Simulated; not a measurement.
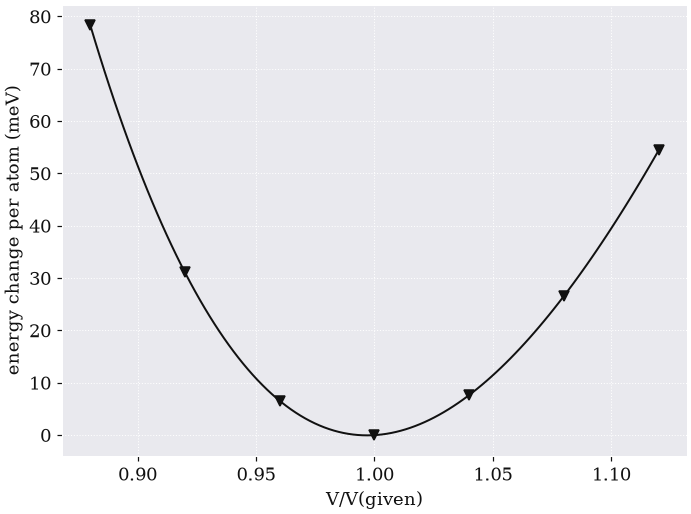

Plotted: energy change per atom against V/V(given) for As, space group Fm-3m (No. 225).

Structure:
```
CELL_PARAMETERS angstrom
0.00000 2.14526 2.14526
2.14526 0.00000 2.14526
2.14526 2.14526 0.00000
ATOMIC_POSITIONS crystal
As 0.00000 0.00000 0.00000
```

Calculation: plane-wave DFT, scalar-relativistic PAW made under PBE with cores redone for the functional, no dispersion; the given relaxed cell is scaled uniformly, energy at zero smearing counts from the unscaled cell, pressure at the given Fermi-Dirac smearing is positive in compression. Level: RPBE, no spin polarisation.

```tsv
setting	value
wave cutoff	420 eV
smearing width	0.1 eV
k mesh	14×14×14
```

V(given) is 19.75 Å³/atom.

From this curve and the settings, what does the calculation give for the pressure at the same points?

The pressure falls from 12.33 GPa at V/V(given) 0.88 to −6.46 GPa at 1.12, and changes sign near 1.00.

```tsv
V/V(given)	pressure (GPa)
0.88	12.33
0.92	7.24
0.96	3.15
1.00	-0.11
1.04	-2.69
1.08	-4.77
1.12	-6.46
```

Timing: 7 timed runs behind this (RPBE equation of state) took 1.5 to 2.1 s of wall time each (median 1.7 s), on 2 threads of Intel Xeon Platinum 8175M (Skylake/Cascade Lake). The hosts were shared, and the program was a development build.
